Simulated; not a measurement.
Given this structure:

```
Th Br
1.0
     8.89903    0.00000    0.00000
     0.00000    8.89903    0.00000
     0.00000    0.00000    7.95147
Th Br
4 16
Direct
  0.00000 0.00000 0.00000
  0.00000 0.50000 0.25000
  0.50000 0.50000 0.50000
  0.50000 0.00000 0.75000
  0.50000 0.81479 0.42538
  0.50000 0.18521 0.42538
  0.18521 0.00000 0.67538
  0.31479 0.50000 0.17538
  0.50000 0.31479 0.82462
  0.00000 0.18521 0.32462
  0.31479 0.00000 0.07462
  0.68521 0.00000 0.07462
  0.00000 0.31479 0.92538
  0.00000 0.68521 0.92538
  0.68521 0.50000 0.17538
  0.81479 0.00000 0.67538
  0.00000 0.81479 0.32462
  0.50000 0.68521 0.82462
  0.81479 0.50000 0.57462
  0.18521 0.50000 0.57462
```

### Characterise the structure given above.

The solid is ThBr4. It belongs to space group I4_1/amd (No. 141) and has a body-centred tetragonal lattice. Atoms per cell: 20 (4 Th, 16 Br). Every Th atom has eight Br at 2.86 to 3.06 Å as neighbours. Br is linked to two Th in a bent arrangement at 2.86 to 3.06 Å. The bonds build a three-dimensional framework.

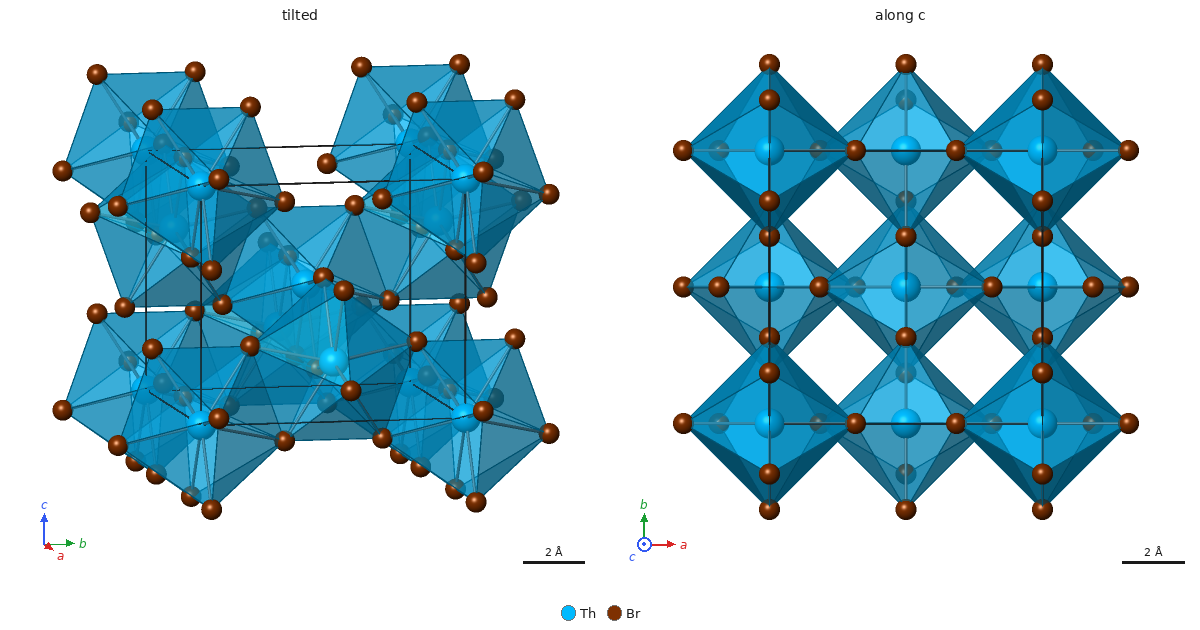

Drawn in the polyhedral manner and seen slightly off an axis and along the c axis. One conventional unit cell is framed, with atoms on its boundary repeated. A few atoms beyond the faces are included.

The cell started as a structure type known for this compound. It was relaxed at fixed volume with the program, DFT PBEsol, scalar-relativistic, plane waves, PAW.

Time and hardware: the PBEsol fixed-volume relaxation behind this (10 atoms in its input) took 8 s of wall time on 8 threads of Arm Neoverse N1, with a peak memory of 1.1 GiB. The command was `dft run input.yaml --threads 8 --pin off --max-ram 12288MiB --backend cpu --events-out ev --progress --plain --runs-dir out`. The host was shared, and the program was a development build.
